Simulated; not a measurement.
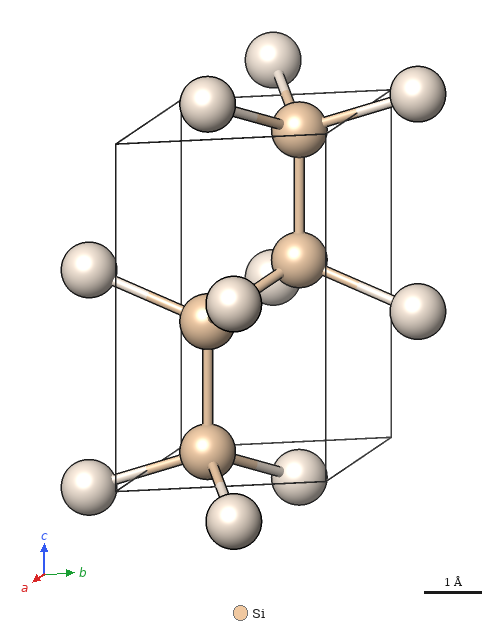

This ball-and-stick model is shown slightly off an axis. The wireframe shows the unit cell. Outside the box, the atoms bonded to those within are drawn, in fainter colours.

Si, a = 3.865 Å, b = 3.840 Å, c = 6.341 Å, α = 90.00°, β = 90.00°, γ = 120.21°. Strictly the space group is Cmcm (No. 63, within 0.01 Å). It is a distorted form of a primitive hexagonal structure, space group P6_3/mmc (No. 194) within 0.25 Å: hexagonal diamond (lonsdaleite type). Source of the structure: a structure type filled with this element by a generator (whether the element takes this form wasn't checked). The cell was then strained or its atoms displaced on purpose. It was run through an electronic-structure code as a DFT input.

This one geometry was computed with an electronic-structure code (DFT, plane waves, PAW) at three levels of theory: HSE06, PBE and r2SCAN. It was relaxed with r2SCAN and then strained.

Q: How does the band gap change with the level of theory?

A: PBE: a gap of 0.33 eV, indirect; r2SCAN: a gap of 0.51 eV, indirect; HSE06: a gap of 0.87 eV, indirect.

Q: Collect the results in a table.

A:
| level | cutoff (eV) | k-mesh of the run's cell | gap (eV) | pressure (GPa) |
| --- | --- | --- | --- | --- |
| HSE06 | 420 | 6×6×4 | 0.87 | -1.0 |
| PBE | 420 | 12×12×4 | 0.33 | 0.5 |
| r2SCAN | 500 | 12×12×4 | 0.51 | -0.8 |

Gaps are taken on the k-mesh, the band path or extra points of each run.

Wall-clock times with 4 atoms in the input: PBE single point, 2.7 s; r2SCAN single point, 6.4 s; HSE06 single point, 43 s. They ran on 4 threads (processor not recorded). Each time covers all that its run computed. The program was a development build.
